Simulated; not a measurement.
# Calculations on PbS

### Relaxation

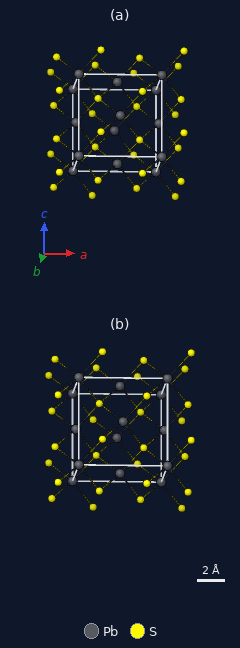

The structure of crystalline PbS (a generated structure, set up in F-43m) before (top) and after (bottom) a relaxation, at one scale.

The picture is a ball-and-stick view of the conventional cell (4 times the calculation's cell), seen from a free direction. Lengths and directions refer to the drawn axes.

Case: cell and atoms relaxed from a first guess.

Method: DFT, PBE, PAW with the program's default frozen-core files, scalar-relativistic.

The input:
```yaml
crystal:
  lattice:
    - [0.0, 3.1101171986, 3.1101171986]
    - [3.1101171986, 0.0, 3.1101171986]
    - [3.1101171986, 3.1101171986, 0.0]
  atoms:
    - { symbol: Pb, position: [0.0, 0.0, 0.0] }
    - { symbol: S, position: [0.25, 0.25, 0.25] }
kpoints:
  mp_grid: { grid: [11, 11, 11] }
scf:
  occupations: { method: fermi_dirac, width: 0.03 }
hamiltonian:
  xc: pbe
  pseudopotentials: { kind: paw }
output:
  forces: true
  stress: true
relax:
  f_tol: 0.005
  max_steps: 80
  cell: {}
```

> What changed between the two?

No atom moves by more than 0.005 Å relative to the cell. The drawn cell changes as follows: a = b = c 6.220 → 6.644 Å (+6.8 %); the volume changes by +21.9 %. Among the contacts that change: Pb1–S2 2.693 → 2.877 Å. The space group stays F-43m (No. 216). Over 3 accepted moves (4 points after the start) the energy falls by 0.370 eV per cell of the calculation. All forces vanish by symmetry, so only the cell relaxes. The pressure goes from 10.56 to 0.05 GPa. At 1 point the geometry stayed and the basis and grid were re-selected for the new cell (energy shift of 1.1 meV per cell of the calculation at most each time). The run took of the order of 21 core-seconds on a shared host.

### A change

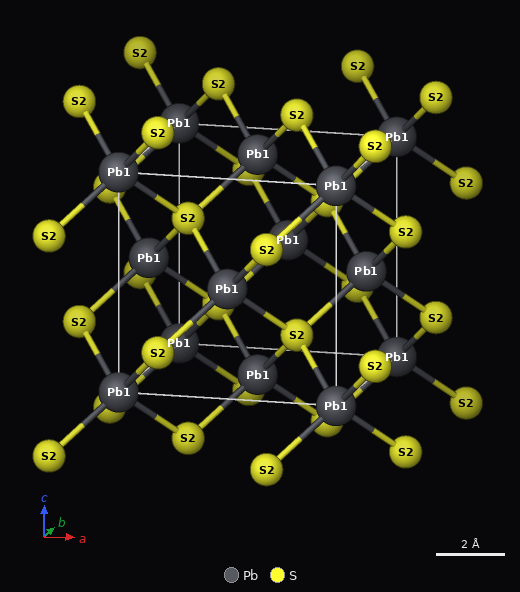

Reference structure: crystalline PbS (a generated structure, set up in F-43m). Style: ball-and-stick. Shown: the conventional cell (4 times the calculation's cell), slightly off an axis. Lengths and directions refer to the drawn axes.

Computed with DFT, PBE, all-electron PAW with datasets made for the crystal, scalar-relativistic. Set-up: plane-wave cutoff 240 eV; k-point mesh 11 × 11 × 11; occupations fermi dirac; smearing width 0.03 eV; no spin polarisation.

Change: All lengths are scaled by +1.6 % (volume +5.0 %), the atoms keeping their fractional coordinates. No relaxation follows.

Question: What does the calculation give for the changed structure?

Answer: Energy change: +8.7 meV per atom. Pressure: 0.1 GPa before, −1.5 GPa after. All forces vanish by symmetry. Near-neighbour distances before and after: Pb–S 2.877 → 2.924 Å. The space group stays F-43m (No. 216).

The changed structure in the same view:

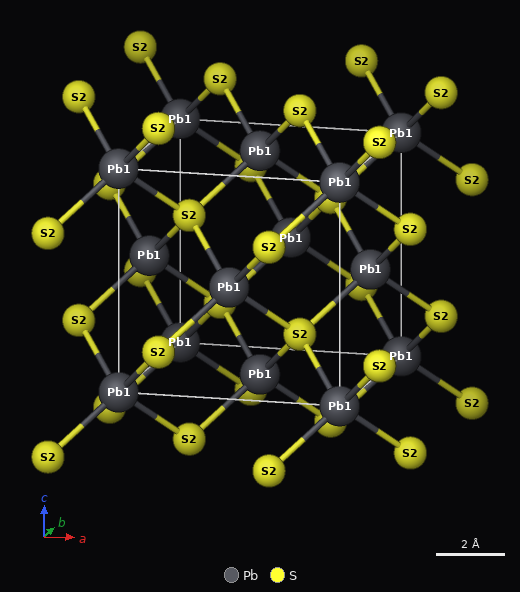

### A change

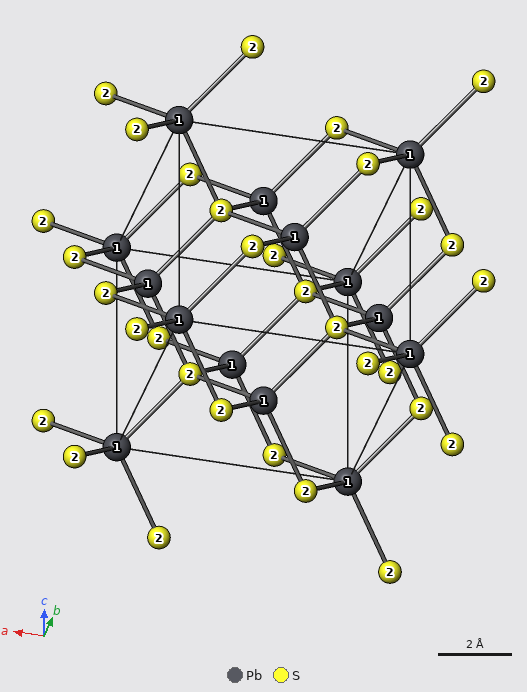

Reference structure: solid PbS (a generated structure, set up in F-43m). Style: ball-and-stick. Shown: the conventional cell (4 times the calculation's cell), from a free direction. Lengths and directions refer to the drawn axes.

Method: DFT, PBE, PAW with the program's default frozen-core files, scalar-relativistic. Settings: plane-wave cutoff 420 eV; k-point mesh 11 × 11 × 11; occupations fermi dirac; smearing width 0.03 eV; no spin polarisation.

The variant: All lengths are scaled by −1.7 % (volume −5.0 %), the atoms keeping their fractional coordinates. No relaxation follows.

The input:
```yaml
crystal:
  lattice:
    - [0.0, 3.2659215413, 3.2659215413]
    - [3.2659215413, 0.0, 3.2659215413]
    - [3.2659215413, 3.2659215413, 0.0]
  atoms:
    - { symbol: Pb, position: [0.0, 0.0, 0.0] }
    - { symbol: S, position: [0.25, 0.25, 0.25] }
kpoints:
  mp_grid: { grid: [11, 11, 11] }
scf:
  occupations: { method: fermi_dirac, width: 0.03 }
hamiltonian:
  xc: pbe
  pseudopotentials: { kind: paw }
output:
  forces: true
  stress: true
  eigenvalues: true
  efg: { contact_densities: true }
```

Q: What does the calculation give for the changed structure?

A: Some distances before and after: Pb–S 2.877 → 2.828 Å. The space group stays F-43m (No. 216). It costs 11.6 meV per atom. The pressure goes from 0.0 to 2.1 GPa. All forces vanish by symmetry.

The changed structure in the same view:

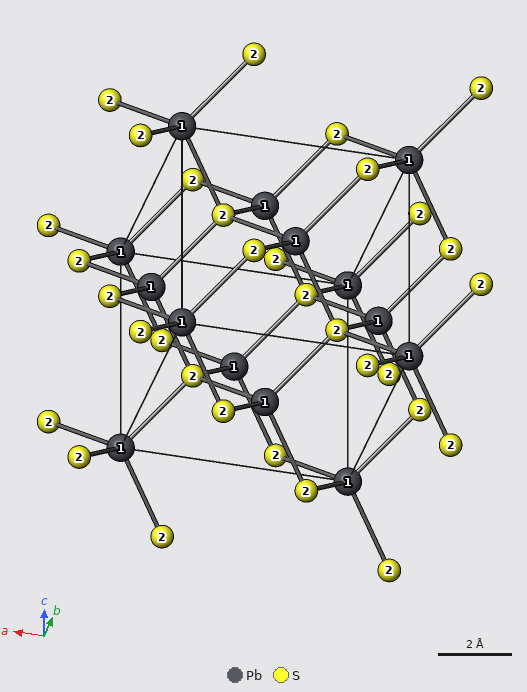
